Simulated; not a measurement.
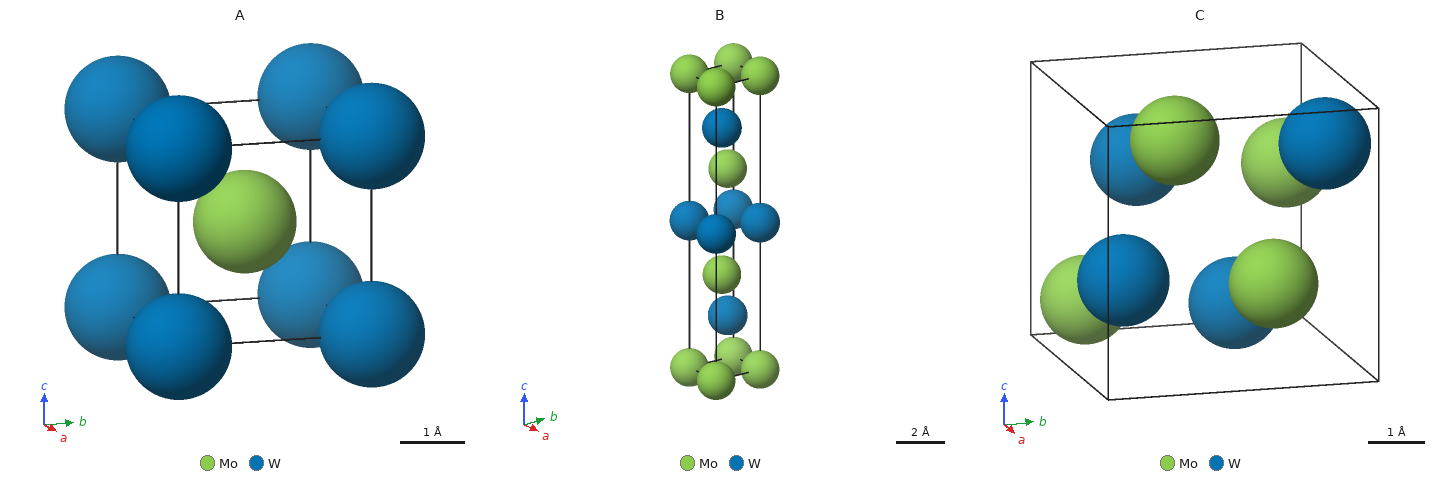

Three structures of MoW, each relaxed to rest (conventional cells in solid outline, small ones repeated, each panel with its own scale). Method: DFT PBE, scalar-relativistic, plane waves, PAW, without spin polarisation.

Question: What are the structures shown?

Answer: A: caesium chloride (CsCl, B2) type, Pm-3m; B: 6 atoms a cell on a rhombohedral (trigonal R) lattice, R-3m; C: 8 atoms a cell on a primitive cubic lattice, P2_13.

Question: Which of these is lowest in energy, and how far above it do the others lie?

Answer: A, then C (+380 meV/atom) and B (+400 meV/atom), energies at zero smearing.

Question: Collect the results in a table.

Answer:
| panel | structure | E − E(lowest) (meV/atom) | volume (Å³/atom) | gap (eV) |
| --- | --- | --- | --- | --- |
| A | Pm-3m | 0 | 16.0 | metal |
| C | P2_13 | 380 | 16.5 | metal |
| B | R-3m | 400 | 16.4 | metal |

Some of these may be structure types tried for this composition rather than known phases, and the most stable form need not be among them. Gaps are taken on the k-mesh, the band path or extra points of each run.

Timing: 3 timed runs behind this (PBE cell relaxation; inputs of 2 to 8 atoms) needed 67 s to 2.1 min of wall time each, on one thread of Intel Xeon 6975P-C (Granite Rapids) or Intel Xeon Platinum 8581C (Emerald Rapids). The hosts were shared, and the program was a development build.
